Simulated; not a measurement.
Geometry relaxation of Ni (part 2 of 2)

Continued. System: Ni (1 atom in the cell). Method: DFT, PBE, plane waves, PAW, Ueff = 8 eV on Ni d; cutoff 420 eV, 21×21×21 k-mesh, Fermi–Dirac smearing of 0.05 eV, collinear spins. The structure was built on a prototype by a generator; it need not be a known phase. The run did not end well.

Geometry of the input (Å; fractional positions):
```
0.0000  1.7597  1.7597
1.7597  0.0000  1.7597
1.7597  1.7597  0.0000
Ni 0.0000  0.0000  0.0000
```

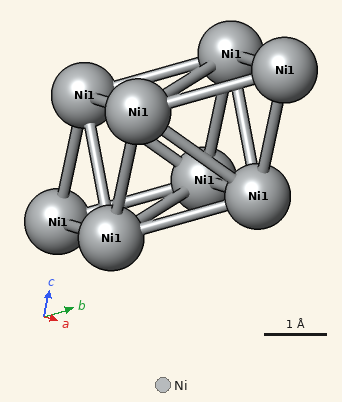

The geometry at step 3 of the log (ball-and-stick view of the cell of the calculation, seen slightly off an axis; atoms are numbered from 1 in the order of the input).

What the program printed, continued:
```
SCF iter   1: F=—  HF=-5840.014886 eV  |F-HF|=—  |Δ(HF+E_count)|=         —  Δρ=7.31e-4 (↑7.31e-4 ↓6.71e-4)  dr2=4.23e-6  dr2_m=5.54e-6  M=0.945 μB ∫|m|=1.085 μB  β_m=0.30  ethr=2.95e-7  ⟨swp⟩=2.1  Hψ=58840  notcnv=0
preconditioner: auto → none  [metal: Δε(μ)=0.007 eV  Ē_g=16.546 eV  σ=0.050 eV  W_gap=0.04  n_scr=0 (ndim 8)  ℏωp=34.8 eV  f_vac=0.000  D(μ)=1.10/eV (n_scr^D=14)]
SCF iter   2: F=—  HF=-5840.015236 eV  |F-HF|=—  |Δ(HF+E_count)|=   3.50e-4  Δρ=5.12e-4 (↑5.12e-4 ↓4.69e-4)  dr2=2.07e-6  dr2_m=2.72e-6  M=0.945 μB ∫|m|=1.085 μB  β_m=0.65  ethr=2.35e-8  ⟨swp⟩=1.0  Hψ=8016  notcnv=0
SCF iter   3: F=—  HF=-5840.015565 eV  |F-HF|=—  |Δ(HF+E_count)|=   3.29e-4  Δρ=1.04e-5 (↑3.38e-6 ↓1.04e-5)  dr2=8.03e-9  dr2_m=1.81e-9  M=0.945 μB ∫|m|=1.085 μB  β_m=0.65  ethr=1.15e-8  ⟨swp⟩=1.0  Hψ=8010  notcnv=0
SCF iter   4: F=—  HF=-5840.015565 eV  |F-HF|=—  |Δ(HF+E_count)|=   1.15e-8  Δρ=1.12e-5 (↑1.05e-5 ↓1.12e-5)  dr2=2.98e-8  dr2_m=3.82e-11  M=0.945 μB ∫|m|=1.085 μB  β_m=0.65  ethr=4.46e-11  ⟨swp⟩=2.0  Hψ=13261  notcnv=0
SCF iter   5: F=—  HF=-5840.015565 eV  |F-HF|=—  |Δ(HF+E_count)|=   6.39e-9  Δρ=2.69e-6 (↑6.04e-7 ↓2.69e-6)  dr2=2.58e-10  dr2_m=2.59e-10  M=0.945 μB ∫|m|=1.085 μB  β_m=0.83  ethr=4.46e-11  ⟨swp⟩=2.7  Hψ=13349  notcnv=0
SCF iter   6: F=—  HF=-5840.015565 eV  |F-HF|=—  |Δ(HF+E_count)|=  1.23e-10  Δρ=7.23e-7 (↑9.84e-8 ↓7.23e-7)  dr2=4.41e-11  dr2_m=1.24e-11  M=0.945 μB ∫|m|=1.085 μB  β_m=0.91  ethr=1.43e-12  ⟨swp⟩=1.6  Hψ=9664  notcnv=0
SCF iter   7: F=-5840.015565 eV  HF=-5840.015565 eV  |F-HF|=9.09e-13  |Δ(HF+E_count)|=  4.55e-12  Δρ=6.14e-8 (↑3.21e-8 ↓6.14e-8)  dr2=5.17e-13  dr2_m=2.80e-14  M=0.945 μB ∫|m|=1.085 μB  ethr=1.00e-12  ⟨swp⟩=4.7  Hψ=27590  notcnv=0
SCF 5 converged in 7 iterations: F = -5840.015565 eV  dr2 = 5.17e-13
relax step   5: F+E_penalty+E_count = -5840.01556484 eV  Δ(F+E_penalty+E_count) = -1.670e-4 eV  max|allowed force component| = 0.000e0 eV/Å  Δτ_max = 0.0000 Å  P = -0.009 GPa  Ω = 11.369 Å³  stress off target by 8.94e-3 GPa  SCF on the basis re-selected at this cell (its energy is not comparable with the rows above)  (7 SCF iters)
basis re-selected at this cell: Δ(F+E_penalty+E_count) = -1.670e-4 eV, ΔP = -0.008 GPa vs the last step (what re-selecting the basis moved, of the pressure what is left beyond the Pulay correction that the steps carried, after the strain that the cell walked since its last selection, with what the two solves' SCF thresholds leave and, on support functions, any second-order correction that the steps lacked; it is no measure of the basis error at this ecutwfc). This SCF's stress stands 8.94e-3 GPa from its target on what of the cell is left free (relax.cell.stress_tol is 5.00e-2 GPa) and its largest allowed force component is 0.00e0 eV/Å (relax.f_tol is 5.00e-3 eV/Å): within both
SCF converged after 7 iterations
Magnetization: 0.9447 μB (9.4723 up, 8.5277 down)
Absolute magnetization: 1.0849 μB (∫|ρ↑−ρ↓|, with the PAW one-centre terms)
Spin contamination: 0.0399 ħ² per cell (⟨S²⟩ above its minimum at these occupations)
Per-site moments (μB) at R_I (Å): [(1.0007786064508573, 1.04112141638413)]
Free energy (F): -5840.015565 eV
Harris-Foulkes:  -5840.015565 eV  (|F-HF|=9.09e-13)
Internal energy: -5840.006465 eV  (E = F + TS)
E sigma→0 (E₀):  -5840.011015 eV
Entropy (-TS):   -0.009100 eV (-9.100 meV/atom)
Fermi energy:    17.914246 eV
--- Per-component energies (eV) ---
  E_band       = -305.160651
  E_kinetic    = 279.894689
  E_local      = -3501.390072  (includes V_loc(G=0)·N_el)
  E_nonlocal   = 633.685516
  E_hartree    = 1456.946776
  E_xc         = -84.501068
  E_vxc        = -108.936317  (∫ρ·V_xc dr)
  E_hubbard    = -0.548409  (on-site DFT+U / exact-exchange correction)
  E_vhub       = -1.096818  (the Hubbard potential's part of the band-sum identity)
  E_paw        = -1627.688330  (= ΣΔE_a)
  E_vpaw       = -521.211735  (= ΣTr[D̂ρ^β])
  E_aug_tail   = 0.000478  (compensation charges beyond the density's cutoff)
  E_ewald      = -2996.406045
  E_smearing   = -0.009100  (= −TS)
  E_closure    = -0.000000  (closes the sum)
  Σ components = -5840.015565   (vs F -5840.015565, Δ=0.00e0)
DFT+U double counting: amf (around mean field; hamiltonian.hubbard.double_counting)
--- Forces (eV/Å), atoms counted from 1 ---
  atom   1  Ni     0.00000000     0.00000000     0.00000000
  max |Σ_I F_I| component: 9.86e-32 eV/Å
--- Stress (GPa, compression-positive) ---
       -0.008937      -0.000000      -0.000000
       -0.000000      -0.008937      -0.000000
        0.000000      -0.000000      -0.008937
  P = ⅓ Tr σ = -0.0089 GPa (-0.089 kbar)
Occupation matrices written to [file]
--- The result so far, ahead of a search for a lower minimum behind the relaxation; the run's own can be another ---
--- Relaxed structure (4 steps of the walk, 4 accepted, 1 SCFs on fresh bases) ---
  F+E_penalty+E_count = -5840.01556484 eV   max|allowed force component| = 0.000e0 eV/Å   (the final SCF, on the basis selected at the relaxed cell)
  cell:  # Å, volume = 11.3689 Å³
    - [-2.36855028023377e-35, 1.7846885177303309, 1.7846885177303309]
    - [1.7846885177303309, 1.172333487187802e-34, 1.7846885177303309]
    - [1.7846885177303309, 1.7846885177303309, 1.99037970034984e-35]
  atoms:
    - { symbol: Ni, position: [0.0, 0.0, 0.0] }
--- Search for a lower minimum behind the relaxation: the rows below count on from the relaxation's ---
iter 1 solved again at ethr=4.57e-4 eV; its pass at ethr=3.10e-3 eV (dr2=8.23e-2 eV) is discarded
SCF iter   1: F=—  HF=-5839.685735 eV  |F-HF|=—  |Δ(HF+E_count)|=         —  Δρ=3.82e-2 (↑1.41e-2 ↓3.82e-2)  dr2=8.06e-2  dr2_m=4.39e-2  M=0.709 μB ∫|m|=0.751 μB  β_m=0.30  ethr=4.57e-4  ⟨swp⟩=1.0  Hψ=54794  notcnv=0
preconditioner: auto → none  [metal: Δε(μ)=0.006 eV  Ē_g=16.264 eV  σ=0.050 eV  W_gap=0.03  n_scr=0 (ndim 8)  ℏωp=34.8 eV  f_vac=0.000  D(μ)=1.89/eV (n_scr^D=26)]
SCF iter   2: F=—  HF=-5839.721919 eV  |F-HF|=—  |Δ(HF+E_count)|=   3.62e-2  Δρ=2.04e-2 (↑1.37e-2 ↓2.04e-2)  dr2=7.04e-3  dr2_m=2.05e-2  M=0.719 μB ∫|m|=0.773 μB  β_m=0.30  ethr=4.48e-4  ⟨swp⟩=2.6  Hψ=13190  notcnv=0
SCF iter   3: F=—  HF=-5839.772907 eV  |F-HF|=—  |Δ(HF+E_count)|=   5.10e-2  Δρ=2.24e-2 (↑6.60e-3 ↓2.24e-2)  dr2=9.74e-3  dr2_m=1.45e-2  M=0.715 μB ∫|m|=0.780 μB  β_m=0.30  ethr=3.91e-5  ⟨swp⟩=2.5  Hψ=16189  notcnv=0  defer=84
SCF iter   4: F=—  HF=-5839.827273 eV  |F-HF|=—  |Δ(HF+E_count)|=   5.44e-2  Δρ=1.21e-2 (↑7.01e-3 ↓1.21e-2)  dr2=4.11e-4  dr2_m=9.39e-3  M=0.730 μB ∫|m|=0.803 μB  β_m=1.00  ethr=3.91e-5  ⟨swp⟩=2.4  Hψ=14950  notcnv=0  defer=130
SCF iter   5: F=—  HF=-5839.874910 eV  |F-HF|=—  |Δ(HF+E_count)|=   4.76e-2  Δρ=8.23e-3 (↑4.10e-3 ↓8.23e-3)  dr2=7.86e-4  dr2_m=3.35e-3  M=0.745 μB ∫|m|=0.843 μB  β_m=1.00  ethr=2.28e-6  ⟨swp⟩=2.0  Hψ=17464  notcnv=0  defer=138
SCF iter   6: F=—  HF=-5839.910846 eV  |F-HF|=—  |Δ(HF+E_count)|=   3.59e-2  Δρ=7.72e-3 (↑2.83e-3 ↓7.72e-3)  dr2=1.66e-3  dr2_m=1.96e-3  M=0.764 μB ∫|m|=0.872 μB  β_m=1.00  ethr=2.28e-6  ⟨swp⟩=2.1  Hψ=14128  notcnv=0  defer=144
SCF iter   7: F=—  HF=-5839.938937 eV  |F-HF|=—  |Δ(HF+E_count)|=   2.81e-2  Δρ=1.05e-2 (↑4.08e-3 ↓1.05e-2)  dr2=5.35e-3  dr2_m=2.42e-3  M=0.791 μB ∫|m|=0.902 μB  β_m=1.00  ethr=2.28e-6  ⟨swp⟩=1.7  Hψ=12415  notcnv=0  defer=142
SCF iter   8: F=—  HF=-5839.959523 eV  |F-HF|=—  |Δ(HF+E_count)|=   2.06e-2  Δρ=1.12e-2 (↑3.92e-3 ↓1.12e-2)  dr2=6.92e-3  dr2_m=2.96e-3  M=0.823 μB ∫|m|=0.935 μB  β_m=1.00  ethr=2.28e-6  ⟨swp⟩=2.2  Hψ=11777  notcnv=0  defer=142
SCF iter   9: F=—  HF=-5839.974593 eV  |F-HF|=—  |Δ(HF+E_count)|=   1.51e-2  Δρ=1.05e-2 (↑4.09e-3 ↓1.05e-2)  dr2=6.68e-3  dr2_m=2.30e-3  M=0.851 μB ∫|m|=0.964 μB  β_m=1.00  ethr=2.28e-6  ⟨swp⟩=1.9  Hψ=10759  notcnv=0  defer=142
SCF iter  10: F=—  HF=-5839.985744 eV  |F-HF|=—  |Δ(HF+E_count)|=   1.12e-2  Δρ=8.76e-3 (↑3.63e-3 ↓8.76e-3)  dr2=5.12e-3  dr2_m=1.35e-3  M=0.871 μB ∫|m|=0.987 μB  β_m=1.00  ethr=2.28e-6  ⟨swp⟩=1.9  Hψ=10853  notcnv=0  defer=137
SCF iter  11: F=—  HF=-5839.993613 eV  |F-HF|=—  |Δ(HF+E_count)|=   7.87e-3  Δρ=2.98e-3 (↑1.98e-3 ↓2.98e-3)  dr2=8.47e-5  dr2_m=5.68e-4  M=0.882 μB ∫|m|=1.001 μB  β_m=1.00  ethr=2.28e-6  ⟨swp⟩=2.3  Hψ=14709  notcnv=0  defer=137
SCF iter  12: F=—  HF=-5840.000322 eV  |F-HF|=—  |Δ(HF+E_count)|=   6.71e-3  Δρ=3.40e-3 (↑3.40e-3 ↓1.32e-3)  dr2=3.33e-4  dr2_m=4.68e-4  M=0.892 μB ∫|m|=1.014 μB  β_m=0.30  ethr=4.71e-7  ⟨swp⟩=2.0  Hψ=13893  notcnv=0  defer=135
Mixer restart at iter 12: flushing history
spin-set hold released at iteration 12 (site moments contracting): the magnetisation degrees of freedom join the quasi-Newton model from the next iteration; the mixer history was flushed
SCF iter  13: F=—  HF=-5840.005640 eV  |F-HF|=—  |Δ(HF+E_count)|=   5.32e-3  Δρ=4.58e-3 (↑2.89e-3 ↓4.58e-3)  dr2=2.50e-4  dr2_m=1.41e-3  M=0.905 μB ∫|m|=1.028 μB  β_m=0.65  ethr=4.71e-7  ⟨swp⟩=2.0  Hψ=13572  notcnv=0  defer=133
SCF iter  14: F=—  HF=-5840.012209 eV  |F-HF|=—  |Δ(HF+E_count)|=   6.57e-3  Δρ=5.09e-3 (↑5.09e-3 ↓3.33e-3)  dr2=2.04e-4  dr2_m=1.82e-3  M=0.919 μB ∫|m|=1.047 μB  β_m=0.35  ethr=4.71e-7  ⟨swp⟩=2.0  Hψ=15163  notcnv=0  defer=133
SCF iter  15: F=—  HF=-5840.014676 eV  |F-HF|=—  |Δ(HF+E_count)|=   2.47e-3  Δρ=4.72e-3 (↑1.71e-3 ↓4.72e-3)  dr2=6.15e-4  dr2_m=1.06e-3  M=0.933 μB ∫|m|=1.065 μB  β_m=0.70  ethr=4.71e-7  ⟨swp⟩=2.0  Hψ=14960  notcnv=0  defer=140
SCF iter  16: F=—  HF=-5840.015562 eV  |F-HF|=—  |Δ(HF+E_count)|=   8.86e-4  Δρ=3.79e-4 (↑3.79e-4 ↓2.20e-4)  dr2=1.65e-6  dr2_m=9.35e-6  M=0.944 μB ∫|m|=1.083 μB  β_m=0.85  ethr=4.71e-7  ⟨swp⟩=2.0  Hψ=14246  notcnv=0  defer=157
SCF iter  17: F=—  HF=-5840.015565 eV  |F-HF|=—  |Δ(HF+E_count)|=   2.91e-6  Δρ=7.93e-5 (↑7.93e-5 ↓5.97e-5)  dr2=9.97e-7  dr2_m=7.90e-8  M=0.945 μB ∫|m|=1.085 μB  β_m=0.93  ethr=9.15e-9  ⟨swp⟩=2.1  Hψ=11418  notcnv=0  defer=168
SCF iter  18: F=-5840.015565 eV  HF=-5840.015565 eV  |F-HF|=6.93e-9  |Δ(HF+E_count)|=   7.26e-8  Δρ=6.70e-6 (↑4.66e-6 ↓6.70e-6)  dr2=5.95e-9  dr2_m=6.42e-10  M=0.945 μB ∫|m|=1.085 μB  ethr=5.56e-10  ⟨swp⟩=2.0  Hψ=23097  notcnv=0
SCF 1 converged in 18 iterations: F = -5840.015565 eV  dr2 = 5.95e-9
Symmetry: 12 space group operations
k-points: 891 of 9261
Initial density: read from a saved state, or passed on in memory by an earlier SCF of this step, an earlier step, the calling program or the single point that the run made first
SCF iter   1: F=—  HF=-5841.068309 eV  |F-HF|=—  |Δ(HF+E_count)|=         —  Δρ=1.47e-1 (↑2.55e-3 ↓1.47e-1)  dr2=5.55e-1  dr2_m=5.66e-1  M=0.914 μB ∫|m|=0.937 μB  ethr=5.56e-6  ⟨swp⟩=1.2  Hψ=191783  notcnv=0
preconditioner: auto → none  [metal: Δε(μ)=0.016 eV  Ē_g=17.261 eV  σ=0.050 eV  W_gap=0.08  n_scr=0 (ndim 8)  ℏωp=34.8 eV  f_vac=0.000  D(μ)=0.26/eV (n_scr^D=0)]
SCF iter   2: F=—  HF=-5841.175448 eV  |F-HF|=—  |Δ(HF+E_count)|=         —  Δρ=7.20e-3 (↑7.20e-3 ↓2.12e-3)  dr2=2.22e-3  dr2_m=1.45e-3  M=0.897 μB ∫|m|=0.913 μB  ethr=5.56e-6  ⟨swp⟩=1.5  Hψ=181248  notcnv=0
SCF iter   3: F=—  HF=-5841.174680 eV  |F-HF|=—  |Δ(HF+E_count)|=   7.68e-4  Δρ=7.38e-4 (↑2.42e-4 ↓7.38e-4)  dr2=2.56e-5  dr2_m=1.13e-5  M=0.900 μB ∫|m|=0.916 μB  ethr=5.56e-6  ⟨swp⟩=1.0  Hψ=80725  notcnv=0
SCF iter   4: F=—  HF=-5841.174655 eV  |F-HF|=—  |Δ(HF+E_count)|=   2.49e-5  Δρ=1.40e-4 (↑7.77e-5 ↓1.40e-4)  dr2=6.26e-7  dr2_m=1.01e-6  M=0.899 μB ∫|m|=0.916 μB  ethr=1.42e-7  ⟨swp⟩=1.1  Hψ=71014  notcnv=0
SCF iter   5: F=-5841.174655 eV  HF=-5841.174655 eV  |F-HF|=1.05e-9  |Δ(HF+E_count)|=   4.24e-7  Δρ=7.87e-6 (↑4.79e-6 ↓7.87e-6)  dr2=6.30e-10  dr2_m=4.03e-9  M=0.899 μB ∫|m|=0.916 μB  ethr=5.56e-10  ⟨swp⟩=1.7  Hψ=63207  notcnv=0
SCF iter   6: F=-5841.174655 eV  HF=-5841.174655 eV  |F-HF|=1.00e-9  |Δ(HF+E_count)|=  9.91e-11  Δρ=7.85e-6 (↑4.72e-6 ↓7.85e-6)  dr2=6.47e-10  dr2_m=3.97e-9  M=0.899 μB ∫|m|=0.916 μB  ethr=3.50e-12  ⟨swp⟩=1.4  Hψ=89278  notcnv=0
SCF 2 converged in 6 iterations: F = -5841.174655 eV  dr2 = 6.47e-10
iter 1 solved again at ethr=2.34e-7 eV; its pass at ethr=3.10e-3 eV (dr2=4.20e-5 eV) is discarded
SCF iter   1: F=—  HF=-5841.174655 eV  |F-HF|=—  |Δ(HF+E_count)|=         —  Δρ=7.72e-6 (↑5.03e-6 ↓7.72e-6)  dr2=5.35e-10  dr2_m=4.03e-9  M=0.899 μB ∫|m|=0.916 μB  β_m=0.30  ethr=2.34e-7  ⟨swp⟩=2.2  Hψ=184117  notcnv=0
eigensolver tolerance schedule: the retry pair's looser diagonalisation over-reported the residual by 78593.02 of it (diagonalisation noise at an unbounded share of the residual, at the tolerance the schedule requests for it); recorded, not acted on — ethr = c·dr2/N_el stays at c = 1.0e-1
preconditioner: auto → none  [metal: Δε(μ)=0.007 eV  Ē_g=17.056 eV  σ=0.050 eV  W_gap=0.03  n_scr=0 (ndim 8)  ℏωp=34.8 eV  f_vac=0.000  D(μ)=0.35/eV (n_scr^D=0)]
SCF iter   2: F=-5841.174655 eV  HF=-5841.174655 eV  |F-HF|=8.41e-10  |Δ(HF+E_count)|=   3.06e-8  Δρ=5.59e-6 (↑4.71e-6 ↓5.59e-6)  dr2=9.96e-11  dr2_m=2.69e-9  M=0.899 μB ∫|m|=0.916 μB  ethr=2.97e-12  ⟨swp⟩=4.0  Hψ=73620  notcnv=0
SCF 3 converged in 2 iterations: F = -5841.174655 eV  dr2 = 9.96e-11
Symmetry: 4 space group operations
k-points: 2431 of 9261
Initial wavefunctions: those read from a saved state, or passed on in memory by an earlier step or the calling program
iter 1 solved again at ethr=1.00e-12 eV; its pass at ethr=5.56e-6 eV (dr2=9.96e-11 eV) is discarded
SCF iter   1: F=—  HF=-5841.174655 eV  |F-HF|=—  |Δ(HF+E_count)|=         —  Δρ=5.59e-6 (↑4.71e-6 ↓5.59e-6)  dr2=9.95e-11  dr2_m=2.69e-9  M=0.899 μB ∫|m|=0.916 μB  ethr=1.00e-12  ⟨swp⟩=1.0  Hψ=483115  notcnv=0
```

Trajectory as extended XYZ (Å, eV, eV/Å), 5 frames, from step=1 to step=5:
```
1
Lattice="0.0000 1.7597 1.7597 1.7597 0.0000 1.7597 1.7597 1.7597 0.0000" Properties=species:S:1:pos:R:3:forces:R:3 step=1 energy=-5840.00451 pressure_GPa=7.86
Ni    0.0000    0.0000    0.0000    0.0000   0.0000   0.0000
1
Lattice="0.0000 1.7712 1.7712 1.7712 0.0000 1.7712 1.7712 1.7712 0.0000" Properties=species:S:1:pos:R:3:forces:R:3 step=2 energy=-5840.01235 pressure_GPa=4.04
Ni    0.0000    0.0000    0.0000    0.0000   0.0000   0.0000
1
Lattice="0.0000 1.7837 1.7837 1.7837 0.0000 1.7837 1.7837 1.7837 0.0000" Properties=species:S:1:pos:R:3:forces:R:3 step=3 energy=-5840.01539 pressure_GPa=0.29
Ni    0.0000    0.0000    0.0000    0.0000   0.0000   0.0000
1
Lattice="0.0000 1.7847 1.7847 1.7847 0.0000 1.7847 1.7847 1.7847 0.0000" Properties=species:S:1:pos:R:3:forces:R:3 step=4 energy=-5840.01540 pressure_GPa=-0.00
Ni    0.0000    0.0000    0.0000    0.0000   0.0000   0.0000
1
Lattice="0.0000 1.7847 1.7847 1.7847 0.0000 1.7847 1.7847 1.7847 0.0000" Properties=species:S:1:pos:R:3:forces:R:3 step=5 energy=-5840.01556 pressure_GPa=-0.01
Ni    0.0000    0.0000    0.0000    0.0000   0.0000   0.0000
```

Outcome:

```tsv
quantity	value
outcome	stopped at the time limit
space group (tolerance 0.01 Å)	Fm-3m (225)
electrons treated	18
free energy	−5840.0156 eV
Fermi energy	17.914 eV
net moment of the cell	0.94 μB
integrated absolute moment	1.08 μB
pressure	−0.01 GPa
final volume	11.37 Å³
largest force (length of the vector) at the end	under 0.001 eV/Å
final cell	a = 2.524 Å, b = 2.524 Å, c = 2.524 Å, α = 60.00°, β = 60.00°, γ = 60.00°
hardware	2 threads of Intel Xeon @ 2.90GHz (Ice Lake), 32 GiB of memory available, shared host
wall time	2.2 min (CPU time 4 min)
peak memory	2.1 GiB
```

Settings noted for this run: scf.initial_density.chi_scale = 0.1, hamiltonian.hubbard = {"sites": [{"species": "Ni", "l": "d", "u_eff": 8.0}], "double_counting": "amf"}. The run was cut off by its time limit, so the output is incomplete.
